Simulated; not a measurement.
**LaO: density, localisation and related maps**

Input

```
crystal:
  lattice:
    - [3.2016907313, 0.0, 0.0]
    - [0.0, 3.2016907313, 0.0]
    - [0.0, 0.0, 3.2016907313]
  atoms:
    - { symbol: La, position: [0.0, 0.0, 0.0] }
    - { symbol: O, position: [0.5, 0.5, 0.5] }
basis:
  ecutwfc: 420
  ecutrho_ratio: 4
kpoints:
  mp_grid: { grid: [12, 12, 12] }
hamiltonian:
  xc: pbe
scf:
  occupations: { method: gaussian, width: 0.05 }
output:
  forces: true
  stress: true
  eigenvalues: true
  write_density: true
  write_potential: true
  elf: true
  volumetric_format: npy
```

Command:

```sh
dft run input.yaml --threads 2 --pin off --max-ram 2662MiB --backend cpu --events-out ev --progress --plain --runs-dir out
```

Below, planes, directions and counts refer to the conventional cell (a = 3.20 Å, b = 3.20 Å, c = 3.20 Å, α = 90.00°, β = 90.00°, γ = 90.00°).

Space group Pm-3m; started from the CsCl prototype, which need not be the ambient phase; changed on purpose from its base cell (volume × 1.040); computed pressure about −4 GPa in this cell; computed without spin polarisation.

Method: DFT PBE, scalar-relativistic, plane waves, PAW.

The density is the valence pseudo-density of a PAW calculation; it isn't the true density close to the nuclei.

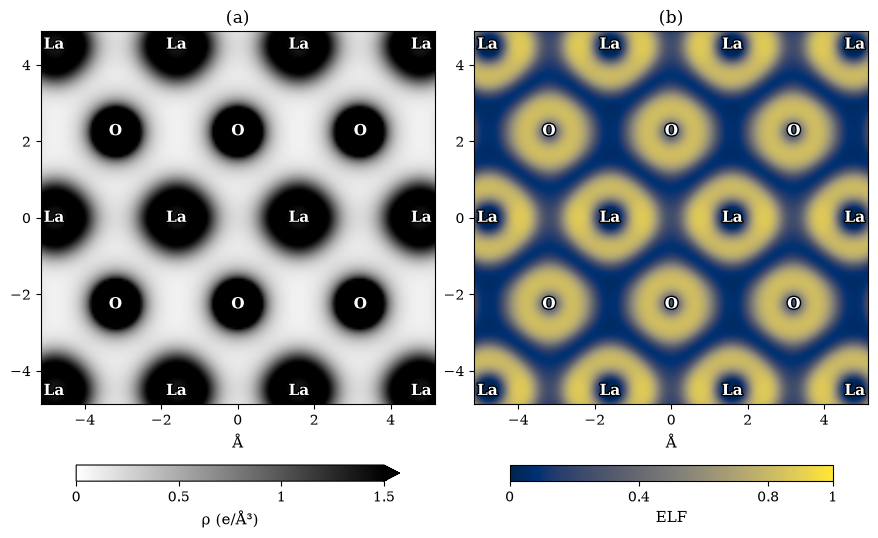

Figure 1. (a) valence pseudo-density; (b) electron localisation function on the (101̄) plane of the conventional cell.

What does the map show?

The plane passes through La and O nuclei.
La–O (2.77 Å): ρ at the midpoint is about 0.21 e/Å³; the ELF is about 0.10 at the midpoint; no localised pair shows between them.
Between the atoms the lowest density in this plane is 0.09 e/Å³.
The features right at La lie inside the PAW spheres, where the map follows smoothed inner orbitals and isn't to be read closely.

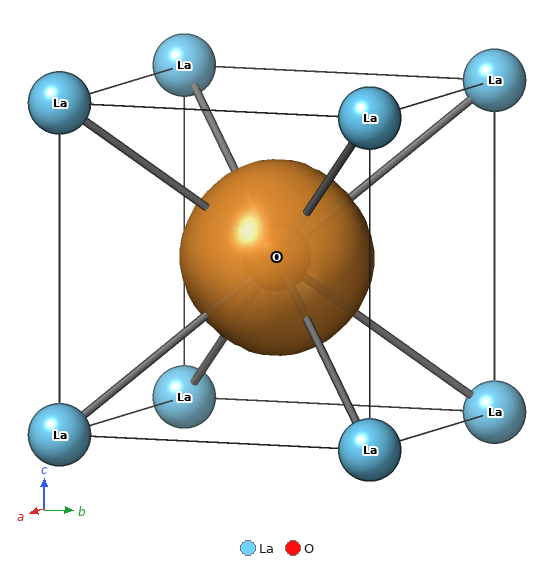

Figure 2. Isosurface of the ELF at 0.65 (orange), seen slightly off an axis. Core shells and regions of very low density are left out. Sticks mark near contacts.

Where are the electrons localised?

The ELF exceeds this value in one region wrapped around O (its valence shell), counted in one cell of 2 atoms. Any copies at cell faces, edges or corners count once.

Metal or insulator at this level of theory?

It has no gap at the Fermi level in this calculation.

Run time: the PBE single point behind this (2 atoms in its input) took 1.4 s on 2 threads of Arm Neoverse V2, with a peak memory of 0.33 GiB. The host was shared, so the time is rough. The program was a development build.
